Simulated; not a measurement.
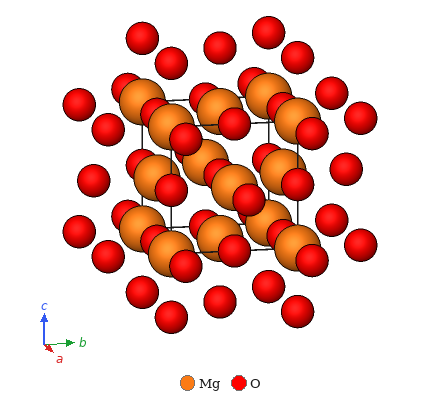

MgO (Fm-3m, No. 225): the end point of a relaxation with DFT PBE, scalar-relativistic, plane waves, PAW; the starting structure was generated, so it need not be a known form of this composition.

```cif
data_structure
_symmetry_space_group_name_H-M 'Fm-3m'
_symmetry_Int_Tables_number 225
_cell_length_a 4.2537
_cell_length_b 4.2537
_cell_length_c 4.2537
_cell_angle_alpha 90.000
_cell_angle_beta 90.000
_cell_angle_gamma 90.000
_cell_volume 76.97
loop_
_atom_site_label
_atom_site_type_symbol
_atom_site_symmetry_multiplicity
_atom_site_Wyckoff_symbol
_atom_site_fract_x
_atom_site_fract_y
_atom_site_fract_z
_atom_site_occupancy
Mg1 Mg 4 a 0.00000 0.00000 0.00000 1
O1 O 4 b 0.50000 0.00000 0.00000 1
```

What will a map of the projected electrostatic potential along [001] show? Computed as the sum of neutral-atom potentials (tabulated electron scattering factors, B = 0.5 Å²) projected along the beam and smoothed by 0.25 Å; brighter is more positive. The display is stretched by a gamma of 0.7; percentages refer to the linear signal.

Answer. The columns repeat on a square net with a repeat of 2.13 Å (plane group p4mm). All columns are alike (Mg + O). The shortest distance between visible columns is 2.13 Å in projection. Along the beam the structure repeats every 4.25 Å (by the cell; the image doesn't show it).

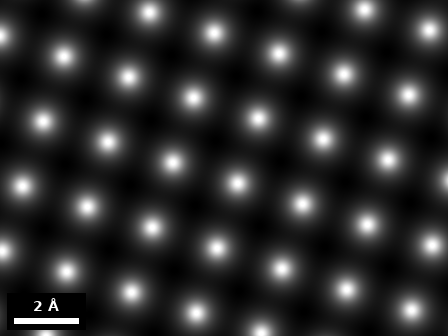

The simulated image.

What mean inner potential do neutral atoms give for this crystal?

Answer. About 18 V (the sum of the forward scattering factors over the cell volume; bonding usually lowers the true value).

A run of the PBE cell relaxation behind this (6 atoms in its input) took 24 s (wall time) on one thread of Arm Neoverse V2, with a peak memory of 0.34 GiB. The command was `dft run input.yaml --threads 1 --pin off --max-ram 2560MiB --backend cpu --events-out ev --progress --plain --runs-dir out`. The host was shared, so the time is rough. The program was a development build.
